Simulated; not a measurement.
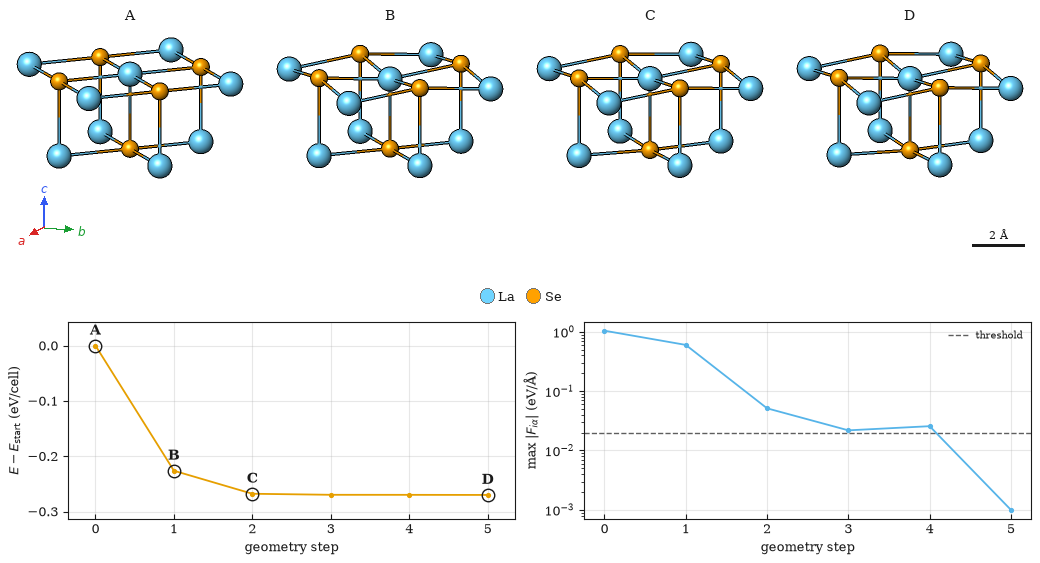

Frames of a relaxation of a slab of composition LaSe (cut from the Fm-3m phase), marked on the history of the run. Style: ball-and-stick. Shown: the atoms within 5.0 Å of the atom that moves most (axes of the 2 × 2 repeat of the cell, outlined in the plane, without the vacuum), slightly off an axis.

The slab is the (1 0 0) face of LaSe.

Level of theory: DFT PBEsol, scalar-relativistic, plane waves, PAW.

The input:
```yaml
crystal:
  lattice:
    - [4.2567216988, 0.0, 0.0]
    - [0.0, 4.2567216988, 0.0]
    - [0.0, 0.0, 24.0298703366]
  atoms:
    - { symbol: La, position: [0.0, 0.0, 0.3121115468] }
    - { symbol: Se, position: [0.5, 0.5, 0.3121115468] }
    - { symbol: La, position: [0.5, 0.5, 0.4373705156] }
    - { symbol: Se, position: [0.0, 0.0, 0.4373705156] }
    - { symbol: La, position: [0.0, 0.0, 0.5626294844] }
    - { symbol: Se, position: [0.5, 0.5, 0.5626294844] }
    - { symbol: La, position: [0.5, 0.5, 0.6878884532] }
    - { symbol: Se, position: [0.0, 0.0, 0.6878884532] }
basis:
  ecutwfc: 420
kpoints:
  mp_grid: { grid: [8, 8, 1] }
hamiltonian:
  xc: pbesol
scf:
  occupations: { method: gaussian, width: 0.1 }
output:
  forces: true
  eigenvalues: true
  write_density: true
  write_potential: true
  elf: true
  volumetric_format: npy
relax:
  adjacent_minimum: "off"
  f_tol: 0.02
  max_steps: 60
efield:
  axis: 3
  dipole_correction: true
  ramp_width: 0.04
```

Command:
```bash
dft run input.yaml --threads 2 --pin off --max-ram 5632MiB --backend cpu --events-out ev --progress --plain --runs-dir out
```

### Describe the path.

The energy falls by 0.270 eV per cell of the calculation in 5 geometry steps. The largest force component goes from 1 to 0.001 eV/Å. The largest moves relative to the layer's centre, 0.18 Å, are those of La1 and La7. La7 goes along the normal (−c). Largest moves by element: La 0.18 Å, Se 0.14 Å. The lattice vectors keep their values. Among the contacts that change: Se6–La7 3.010 → 2.891 Å, La5–Se8 3.010 → 3.108 Å, La7–Se8 3.010 → 3.027 Å. Among the angles between lasting bonds that change: Se8–La7–Se8 180.0° → 167.9°, Se6–La7–Se8 90.0° → 96.1°. The run took 2.5 min on 2 threads of Arm Neoverse V2 (shared host), peak memory 0.82 GiB. From step 0 to 1: La atoms move most (0.19 Å), energy −0.226 eV per cell of the calculation. From step 1 to 2: Se atoms move most (0.05 Å), energy −41.6 meV per cell of the calculation. From step 2 to 5: La atoms move most (0.02 Å), energy −2.1 meV per cell of the calculation.

```csv
step,"E − E(0), meV/atom","largest force component, eV/Å"
0,0.00,1.0438
1,-28.28,0.6016
2,-33.49,0.0514
3,-33.72,0.0218
4,-33.73,0.0257
5,-33.75,0.0010
```
